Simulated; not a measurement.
System: Yb3SnO (amorphous cell), 20 atoms in the cell.

```yaml
crystal:
  lattice:
    - [8.19674, 0.00000, 0.00000]
    - [0.00000, 8.19674, 0.00000]
    - [0.00000, 0.00000, 8.19674]
  atoms:
    - { symbol: O, position: [0.55013, 0.05417, 0.13511] }
    - { symbol: O, position: [0.80013, 0.64987, 0.06229] }
    - { symbol: O, position: [0.87688, 0.21549, 0.28078] }
    - { symbol: O, position: [0.83931, 0.31382, 0.82227] }
    - { symbol: Sn, position: [0.60308, 0.53250, 0.49767] }
    - { symbol: Sn, position: [0.28980, 0.51362, 0.08967] }
    - { symbol: Sn, position: [0.89725, 0.74404, 0.56890] }
    - { symbol: Sn, position: [0.20129, 0.04341, 0.63396] }
    - { symbol: Yb, position: [0.78742, 0.14700, 0.03060] }
    - { symbol: Yb, position: [0.81080, 0.20442, 0.56370] }
    - { symbol: Yb, position: [0.34873, 0.13646, 0.97284] }
    - { symbol: Yb, position: [0.01344, 0.77533, 0.93863] }
    - { symbol: Yb, position: [0.54774, 0.88134, 0.67384] }
    - { symbol: Yb, position: [0.92537, 0.48337, 0.25095] }
    - { symbol: Yb, position: [0.59487, 0.78792, 0.18898] }
    - { symbol: Yb, position: [0.66506, 0.51424, 0.87154] }
    - { symbol: Yb, position: [0.44291, 0.21003, 0.34845] }
    - { symbol: Yb, position: [0.09128, 0.39925, 0.76605] }
    - { symbol: Yb, position: [0.05500, 0.01466, 0.29288] }
    - { symbol: Yb, position: [0.25800, 0.66983, 0.45556] }
```

Method: DFT PBE, scalar-relativistic, plane waves, PAW, no spin polarisation, 2×2×2 k mesh, 420 eV cutoff, Gaussian smearing of 0.05 eV.

What Bader charges does it give?

The Bader charges are Yb from +0.65 to +1.34 e, O −1.47 e and Sn from −1.92 to −1.46 e. Summed over the cell, Yb gives up most (12.7 e) and Sn takes most (6.8 e). The charges of the Yb atoms differ by up to 0.70 e, so they sit on unlike sites.

The atoms aren't at rest in this cell (largest force 0.4 eV/Å), so the relaxed material can differ. Spin-orbit coupling is left out, which matters for Yb.

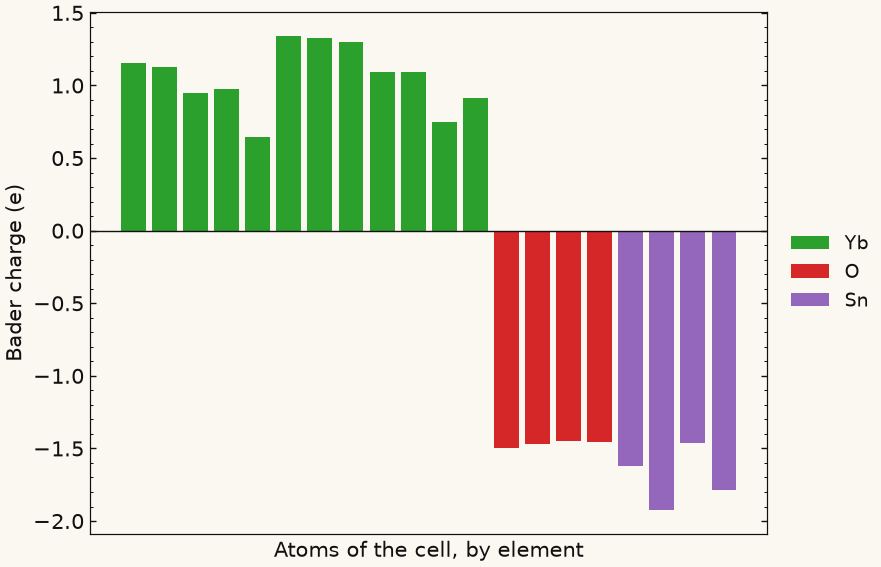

Bader charges of the atoms (positive: electrons lost).

Time and hardware: the PBE single point behind this (20 atoms in its input) took 40 s (wall time) on 8 threads of Arm Neoverse V2, with a peak memory of 3.9 GiB. The command was `dft run input.yaml --threads 8 --pin off --max-ram 14336MiB --backend cpu --events-out ev --progress --plain --runs-dir out`. The host was shared, and the program was a development build.
